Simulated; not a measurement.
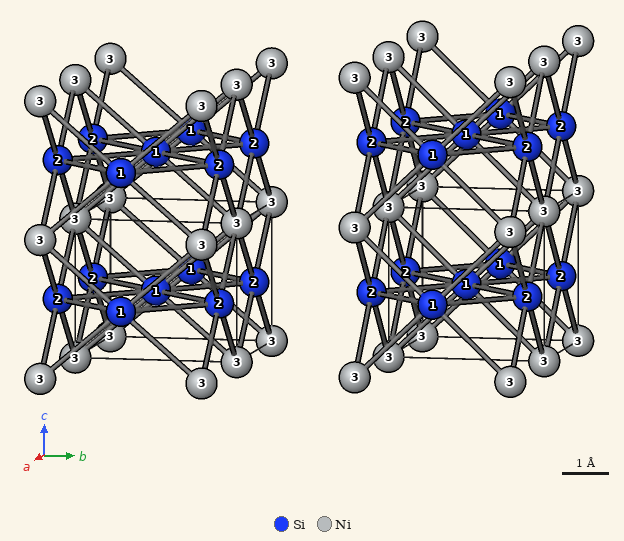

Two geometries of solid Si2Ni (a generated structure, set up in P4/mmm) (coarse preliminary run), drawn at one scale. One is the start of a relaxation, the other its converged end. A ball-and-stick model of the cell of the calculation, repeated 2 × 1 × 2 with one cell outlined, seen slightly off an axis.

All numbers below come from an electronic-structure code, DFT PBE, scalar-relativistic, plane waves, PAW. Settings: plane-wave cutoff 420 eV; k-point mesh 6 × 6 × 6; occupations gaussian; smearing width 0.1 eV; no spin polarisation; cell and atoms relaxed; force threshold 0.04 eV/Å; at most 70 steps.

Which geometry has the lower energy?

Answer. The right one is the relaxed one. The energy falls by 29.9 meV per cell of the calculation in 5 accepted moves (7 points after the start). All forces vanish by symmetry, so only the cell relaxes. Pressure: 0.28 GPa at the start and 0.15 GPa at the end. The line search rejected the trial step at point 5 of the run, counted from 0. At 1 point the geometry stayed and the basis and grid were re-selected for the new cell (energy shift of 1.1 meV per cell of the calculation at most each time). The atoms keep their places relative to the cell (all moves are under 0.005 Å). The volume changes by +0.6 %, with a = b 3.657 → 3.529 Å (−3.5 %), c 3.101 → 3.349 Å (+8.0 %). Among the contacts that change: Si1–Si2 2.586 → 2.496 Å, Si1–Ni3 2.397 → 2.433 Å. The space group stays P4/mmm (No. 123). Cost: 35 s on 1 thread of Intel(R) Xeon(R) Processor @ 2.50GHz (Skylake/Cascade Lake) (shared host), peak memory 0.36 GiB.
